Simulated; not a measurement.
# Band-structure calculation of MgF₂

System: MgF₂ (6 atoms in the cell).
Method: DFT, PBE, plane waves, PAW, no spin polarisation.

The structure was built on a prototype by a generator. The geometry comes from this level: r2SCAN (a point of a series of strains). It belongs to a series of runs on one base structure; here: epitaxial_xy strain -4.0%.

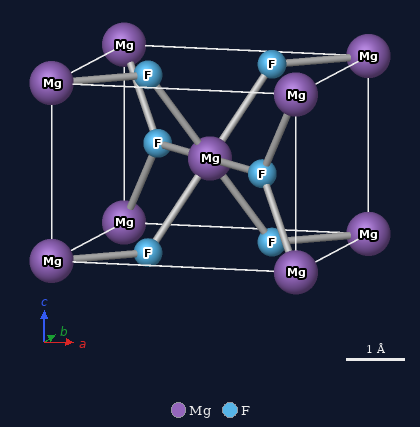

Fig. 1: The input geometry (ball-and-stick view of the cell of the calculation, seen slightly off an axis). An atom can appear more than once, as a periodic image. Near neighbours in the periodic cell (some may lie outside the picture): Mg has 6 F at 1.91 to 1.99 Å; F has 3 Mg at 1.91 to 1.99 Å.

### Input file
```yaml
crystal:
  lattice:
    - [4.4371353548, 0.0, 0.0]
    - [0.0, 4.4371353548, 0.0]
    - [0.0, 0.0, 3.1342963774]
  atoms:
    - { symbol: Mg, position: [0.0, 0.0, 0.0] }
    - { symbol: Mg, position: [0.5, 0.5, 0.5] }
    - { symbol: F, position: [0.3044278432, 0.3044278432, 0.0] }
    - { symbol: F, position: [0.1955721568, 0.8044278432, 0.5] }
    - { symbol: F, position: [0.8044278432, 0.1955721568, 0.5] }
    - { symbol: F, position: [0.6955721568, 0.6955721568, 0.0] }
kpoints:
  mp_grid: { grid: [6, 6, 8] }
  band_path:
    path:
      - [0.0, 0.0, 0.0]
      - [0.0, 0.5, 0.0]
      - [0.5, 0.5, 0.0]
      - [0.0, 0.0, 0.5]
      - [0.0, 0.5, 0.5]
      - [0.5, 0.5, 0.5]
    npoints: 1
hamiltonian:
  xc: pbe
scf:
  occupations: { method: fermi_dirac, width: 0.02 }
  n_extra_bands: 5
output:
  forces: true
  stress: true
  eigenvalues: true
  write_density: true
  write_potential: true
  elf: true
  volumetric_format: npy
```

Machine: 2 threads of AMD EPYC (Zen 3), 1656 GiB of memory available, shared host.

Command:
```bash
dft run input.yaml --threads 2 --pin off --max-ram 29491MiB --backend cpu --events-out ev --progress --plain --runs-dir out
```

### What the program printed
```
scf.n_extra_bands = 5 over 24 filled bands (N_el = 48.0): the run solves 29 bands
Engine: dft, x86_64-unknown-linux-gnu
Pseudopotentials: kind: paw
Pseudopotential: Mg, paw, valence charge 10, recommended cutoff 420 eV (normal), Mg.paw
Pseudopotential: F, paw, valence charge 7, recommended cutoff 420 eV (normal), F.paw
Functional definition: PBE
  parameter kappa = 0.804
  parameter beta = 0.06672455060314922
  exchange = pbe_x(kappa = kappa, mu = beta*pi^2/3)
  correlation = pbe_c(beta = beta)
Crystal: 6 atoms, lattice volume = 61.709 Å³
Basis set: ecut = 420 eV, 1195 PW (Γ), exchange–correlation on 60×60×48 points (8 copies of the dense FFT grid, shifted against one another)
Bands: 29, of which v1, the nominal top of the filled ones, is band 24 counted from 1 (23 counted from 0)
Symmetry: 16 space group operations
Space group: P42/mnm (ITA 136), of the structure as read, at distance tolerance 4.0e-5 Å
k-points: 50 of 288
Non-local potential: Mg, projectors of the file, l = 0: 3, l = 1: 2, l = 2: 1
Non-local potential: F, projectors of the file, l = 0: 2, l = 1: 2, l = 2: 1
PAW form: soft (Blöchl's): semilocal exchange-correlation on the pseudo side does not see the compensation charge
PAW one-centre angular grid: Mg, 110 points (default); XC on 64 Gauss nodes
PAW one-centre angular grid: F, 110 points (default); XC on 64 Gauss nodes
Initial density: superposition of atomic densities (neutral atoms: chi_scale 0, normalization atom), corrected by the library's trained network
Initial wavefunctions: pseudopotential atomic-orbital guess
Functional: x = pbe(κ = 0.804, μ = 0.2195149727645171), c = pbe(β = 0.06672455060314922)
SCF iter   1: F=—  HF=-7090.829047 eV  |F-HF|=—  |Δ(HF+E_count)|=         —  Δρ=7.44e-4  dr2=1.04e-4  ethr=1.77e-3  ⟨swp⟩=6.4  Hψ=6617  notcnv=0
preconditioner: auto → Resta (q_TF=auto, 2.616 Å⁻¹)  ε∞=2.9  [insulator: Δε(μ)=7.431 eV  Ē_g=19.657 eV  σ=0.020 eV  W_gap=1.00  n_scr=18 (ndim 8)  ℏωp=26.7 eV  f_vac=0.073  D(μ)=0.00/eV (n_scr^D=0)  ε∞_Penn≈2.9]
SCF iter   2: F=—  HF=-7090.829237 eV  |F-HF|=—  |Δ(HF+E_count)|=   1.91e-4  Δρ=4.48e-4  dr2=4.08e-5  ethr=2.17e-7  ⟨swp⟩=3.4  Hψ=3999  notcnv=0  defer=6
SCF iter   3: F=—  HF=-7090.829573 eV  |F-HF|=—  |Δ(HF+E_count)|=   3.36e-4  Δρ=2.45e-4  dr2=1.51e-5  ethr=8.51e-8  ⟨swp⟩=2.1  Hψ=2175  notcnv=0  defer=6
SCF iter   4: F=—  HF=-7090.829633 eV  |F-HF|=—  |Δ(HF+E_count)|=   6.04e-5  Δρ=5.90e-5  dr2=9.68e-7  ethr=3.15e-8  ⟨swp⟩=2.0  Hψ=2600  notcnv=0  defer=6
SCF iter   5: F=—  HF=-7090.829633 eV  |F-HF|=—  |Δ(HF+E_count)|=   5.52e-7  Δρ=1.88e-5  dr2=1.13e-7  ethr=2.02e-9  ⟨swp⟩=2.1  Hψ=2180  notcnv=0  defer=6
SCF iter   6: F=-7090.829633 eV  HF=-7090.829633 eV  |F-HF|=5.69e-9  |Δ(HF+E_count)|=   4.30e-8  Δρ=5.72e-6  dr2=8.47e-9  ethr=2.08e-10  ⟨swp⟩=11.2  Hψ=9838  notcnv=0
SCF 1 converged in 6 iterations: F = -7090.829633 eV  dr2 = 8.47e-9
  greatest PAW one-centre occupation: 1.000 electrons in one spin orbital (limit 2), on the Mg atom at site 1 (counted from 0), in its partial waves of l = 0
```

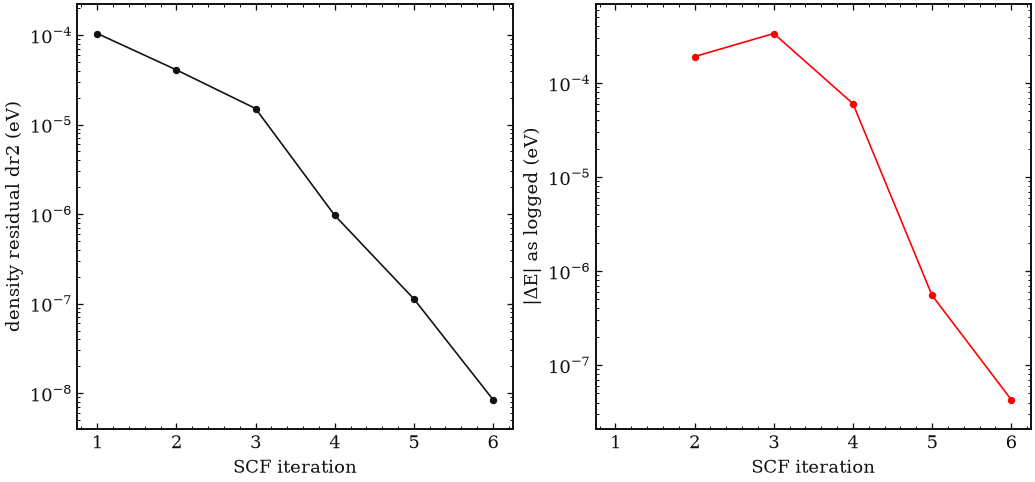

Fig. 2: Convergence of the self-consistent field: density residual dr2 and size of the energy change against the SCF iteration. The residual falls at every step.

```
NSCF: frozen V_eff on 6 k-points
SCF converged after 6 iterations
Free energy (F): -7090.829633 eV
Harris-Foulkes:  -7090.829633 eV  (|F-HF|=5.69e-9)
Internal energy: -7090.829633 eV  (E = F + TS)
E sigma→0 (E₀):  -7090.829633 eV
Fermi energy:    6.739196 eV
--- Per-component energies (eV) ---
  E_band       = -787.937271
  E_kinetic    = 990.873894
  E_local      = -5179.033657  (includes V_loc(G=0)·N_el)
  E_nonlocal   = 484.357579
  E_hartree    = 1863.025520
  E_xc         = -381.827440
  E_vxc        = -490.050565  (∫ρ·V_xc dr)
  E_paw        = -1387.870159  (= ΣΔE_a)
  E_vpaw       = -320.141167  (= ΣTr[D̂ρ^β])
  E_aug_tail   = 0.008168  (compensation charges beyond the density's cutoff)
  E_ewald      = -3480.363536
  E_smearing   = -0.000000  (= −TS)
  E_closure    = -0.000000  (closes the sum)
  Σ components = -7090.829633   (vs F -7090.829633, Δ=0.00e0)
--- Forces (eV/Å), atoms counted from 1 ---
  atom   1  Mg     0.00000000    -0.00000000     0.00000000
  atom   2  Mg    -0.00000000    -0.00000000    -0.00000000
  atom   3  F     -0.00358714    -0.00358714    -0.00000000
  atom   4  F      0.00358714    -0.00358714    -0.00000000
  atom   5  F     -0.00358714     0.00358714     0.00000000
  atom   6  F      0.00358714     0.00358714     0.00000000
  max |Σ_I F_I| component: 1.30e-18 eV/Å
--- Stress (GPa, compression-positive) ---
       13.946139       0.000000       0.000000
        0.000000      13.946139       0.000000
        0.000000       0.000000       5.860389
  P = ⅓ Tr σ = 11.2509 GPa (112.509 kbar)
--- Band table (eV; the first three rows and the last of 50) ---
  k-point 0: bands = ["-67.5638", "-67.5624", "-34.3595", "-34.3595", "-34.3178", "-34.3178", "-34.3097", "-34.3037", "-17.8912", "-16.8729", "-16.8729", "-16.8650", "-1.1281", "0.3726", "0.7685", "1.0341", "1.0341", "1.0475", "1.6666", "1.6666", "2.2512", "2.7862", "2.7862", "3.0209", "10.4544", "15.5365", "15.5365", "16.5428", "18.0508"]
  k-point 1: bands = ["-67.5635", "-67.5622", "-34.3578", "-34.3578", "-34.3179", "-34.3179", "-34.3151", "-34.3097", "-17.8317", "-16.8799", "-16.8677", "-16.8677", "-1.0382", "0.4765", "0.6620", "0.9845", "1.0680", "1.0680", "1.5721", "1.5721", "1.9790", "2.7264", "2.7264", "2.9301", "10.9038", "15.8705", "15.8705", "16.7397", "18.0699"]
  k-point 2: bands = ["-67.5628", "-67.5617", "-34.3535", "-34.3535", "-34.3283", "-34.3242", "-34.3182", "-34.3182", "-17.6696", "-16.9340", "-16.8549", "-16.8549", "-0.7915", "0.4503", "0.7732", "0.7736", "1.0683", "1.0683", "1.3885", "1.4631", "1.4631", "2.5591", "2.5591", "2.6641", "12.0427", "16.7163", "16.7163", "16.9041", "18.1520"]
  k-point 49: bands = ["-67.5614", "-67.5614", "-34.3472", "-34.3472", "-34.3456", "-34.3456", "-34.3195", "-34.3195", "-17.1488", "-17.1488", "-16.9013", "-16.9013", "-0.9267", "-0.9267", "-0.1983", "-0.1983", "1.5999", "1.5999", "1.7938", "1.7938", "2.4424", "2.4424", "2.6005", "2.6005", "16.5907", "16.5907", "17.2122", "17.2122", "17.8294"]
```

### File bands.tsv
```
# k_distance	band_0	band_1	band_2	band_3	band_4	band_5	band_6	band_7	band_8	band_9	band_10	band_11	band_12	band_13	band_14	band_15	band_16	band_17	band_18	band_19	band_20	band_21	band_22	band_23	band_24	band_25	band_26	band_27	band_28
# fermi_ev = 6.739196
# lock_threshold_ev = 1e-6
# [0, 0, 0] at k_distance = 0.000000
# [0, 0.5, 0] at k_distance = 0.708023
# [0.5, 0.5, 0] at k_distance = 1.416045
# [0, 0, 0.5] at k_distance = 2.832821
# [0, 0.5, 0.5] at k_distance = 3.540844
# [0.5, 0.5, 0.5] at k_distance = 4.248867
# levels_relative_to = fermi_ev
# free_energy_ev = -7090.829633
# largest_residual_norms_ev = 3.763e-4 4.048e-4 4.902e-4 6.598e-4 4.486e-4 6.502e-4 5.794e-4 6.263e-4 7.464e-4 1.590e-3 1.083e-3 1.662e-3 7.144e-4 1.154e-3 1.240e-3 1.866e-3 1.006e-3 1.576e-3 1.240e-3 1.544e-3 1.247e-3 1.691e-3 1.061e-3 1.130e-3 1.439e-3 1.152e-3 1.028e-3 1.190e-3 1.127e-3
0.000000	-74.302996	-74.301553	-41.098705	-41.098705	-41.056959	-41.056959	-41.048852	-41.042934	-24.630349	-23.612121	-23.612121	-23.604173	-7.867266	-6.366635	-5.970741	-5.705048	-5.705048	-5.691713	-5.072578	-5.072578	-4.487996	-3.953013	-3.953013	-3.718334	3.715215	8.797301	8.797301	9.803627	11.311652
0.708023	-74.302270	-74.302270	-41.095156	-41.095156	-41.060916	-41.060916	-41.045880	-41.045880	-24.192149	-24.192149	-23.553612	-23.553612	-7.084012	-7.084012	-5.549123	-5.549123	-5.536533	-5.536533	-5.014428	-5.014428	-4.779483	-4.779483	-4.085344	-4.085344	6.236573	6.236573	9.961452	9.961452	12.770358
1.416045	-74.302267	-74.302267	-41.099828	-41.099828	-41.056528	-41.056528	-41.045865	-41.045865	-24.067363	-24.067363	-23.687967	-23.687967	-6.923669	-6.923669	-5.875172	-5.875172	-5.205609	-5.205609	-5.151529	-5.151529	-4.579589	-4.579589	-4.426865	-4.426865	7.986092	7.986092	8.111991	8.111991	14.553100
2.832821	-74.300610	-74.300610	-41.086124	-41.086124	-41.084930	-41.084930	-41.058364	-41.058364	-23.964170	-23.964170	-23.575953	-23.575953	-6.814520	-6.814520	-6.226760	-6.226760	-5.924958	-5.924958	-5.001110	-5.001110	-4.989695	-4.989695	-4.578595	-4.578595	8.292522	8.292522	11.358043	11.358043	12.104285
3.540844	-74.300606	-74.300606	-41.091191	-41.091191	-41.084155	-41.084155	-41.054295	-41.054295	-23.872393	-23.872393	-23.665983	-23.665983	-7.018791	-7.018791	-6.759902	-6.759902	-5.791629	-5.791629	-5.028413	-5.028413	-4.394031	-4.394031	-4.362960	-4.362960	9.398243	9.398243	9.995803	9.995803	12.655305
4.248867	-74.300600	-74.300600	-41.086349	-41.086349	-41.084823	-41.084823	-41.058725	-41.058725	-23.888045	-23.888045	-23.640464	-23.640464	-7.665943	-7.665943	-6.937494	-6.937494	-5.139271	-5.139271	-4.945432	-4.945432	-4.296825	-4.296825	-4.138693	-4.138693	9.851538	9.851538	10.473017	10.473017	11.090157
```

### File rho_z.tsv
```
# z_ang	rho[e/angstrom^3]
# format = dft-planar-average/11
# lattice	4.437135355	0.000000000	0.000000000
# lattice	0.000000000	4.437135355	0.000000000
# lattice	0.000000000	0.000000000	3.134296377
# sites	6
# site	12	0.000000000	0.000000000	0.000000000
# site	12	2.218567677	2.218567677	1.567148189
# site	9	1.350787546	1.350787546	0.000000000
# site	9	0.867780131	3.569355223	1.567148189
# site	9	3.569355223	0.867780131	1.567148189
# site	9	3.086347809	3.086347809	0.000000000
0.000000	1.581867e0
0.130596	1.427783e0
0.261191	1.055241e0
0.391787	6.572881e-1
0.522383	3.807889e-1
0.652978	2.484791e-1
0.783574	2.131737e-1
0.914170	2.484791e-1
1.044765	3.807889e-1
1.175361	6.572881e-1
1.305957	1.055241e0
1.436553	1.427783e0
1.567148	1.581867e0
1.697744	1.427783e0
1.828340	1.055241e0
1.958935	6.572881e-1
2.089531	3.807889e-1
2.220127	2.484791e-1
2.350722	2.131737e-1
2.481318	2.484791e-1
2.611914	3.807889e-1
2.742509	6.572881e-1
2.873105	1.055241e0
3.003701	1.427783e0
```

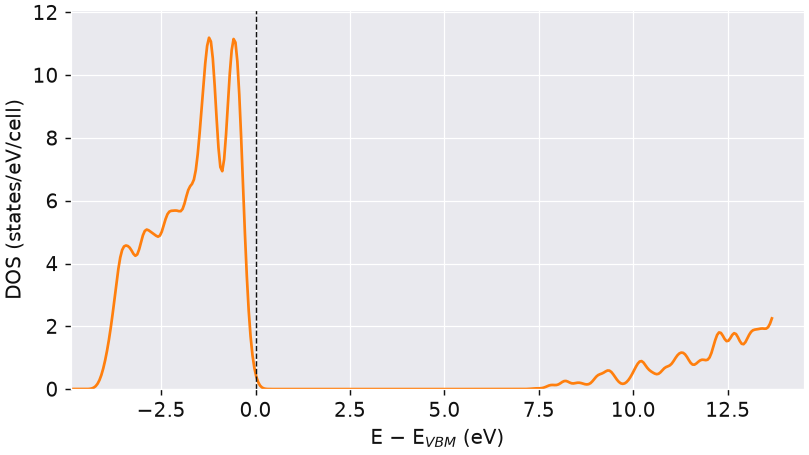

Fig. 3: Density of states (the curve is built from the levels of the k mesh with Gaussians 0.3 eV wide, which also blur the band edges), with energies from the valence-band top. There is a gap of 7.43 eV on the k-point mesh. Small ripples come from the finite k-point mesh.

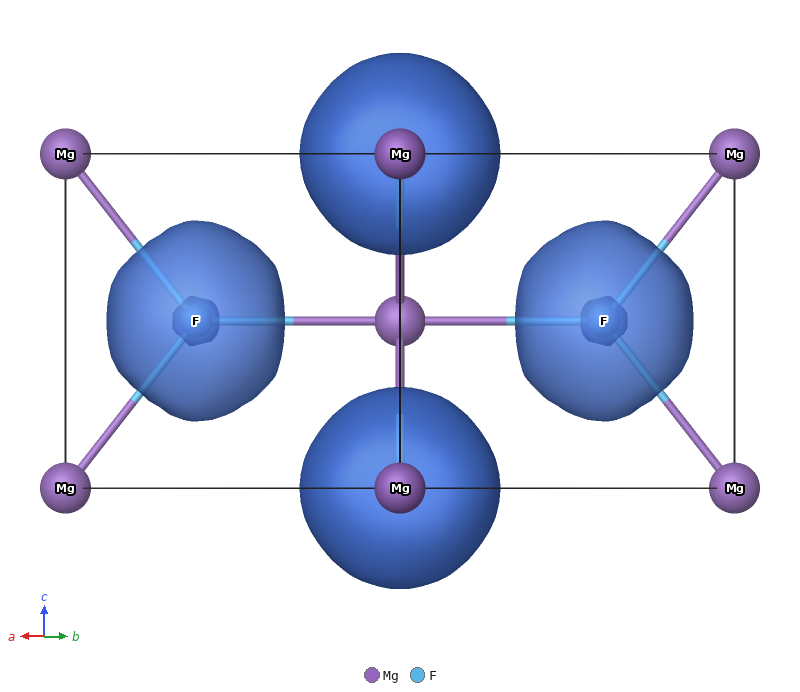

Fig. 4: Isosurface of the ELF at 0.6 (blue), seen along [110]. Only the valence region is drawn (cores and ρ < 0.01 e/Å³ removed). Sticks mark near contacts. The outline is the cell set on symmetry axes. Values along some short contacts: Mg–F (1.91 Å): the ELF is about 0.25 at the midpoint. Mg–F (1.99 Å): the ELF is about 0.20 at the midpoint, as expected for two separate closed shells. The plotted fields are those of the smooth pseudo-waves, so they aren't physical inside the PAW spheres.

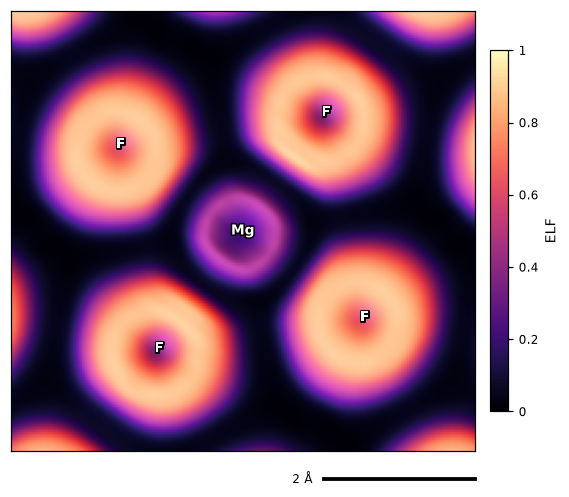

Fig. 5: Electron localisation function on the (111) plane of the conventional cell. The section cuts through Mg and F sites. Mg–F (1.91 Å): the ELF is about 0.25 at the midpoint. Mg–F (1.99 Å): the ELF is about 0.20 at the midpoint, as expected for ionic bonding with no shared pair.

### Key numbers

```tsv
quantity	value
outcome	converged
space group (tolerance 0.01 Å)	P4₂/mnm (136)
electrons treated	48
free energy	−7090.8296 eV
Fermi energy	6.739 eV
gap on the k-point mesh	7.43 eV
pressure	11.25 GPa
largest force (length of the vector)	0.005 eV/Å
wall time	2.7 s (CPU time 4.5 s)
peak memory	0.49 GiB
```
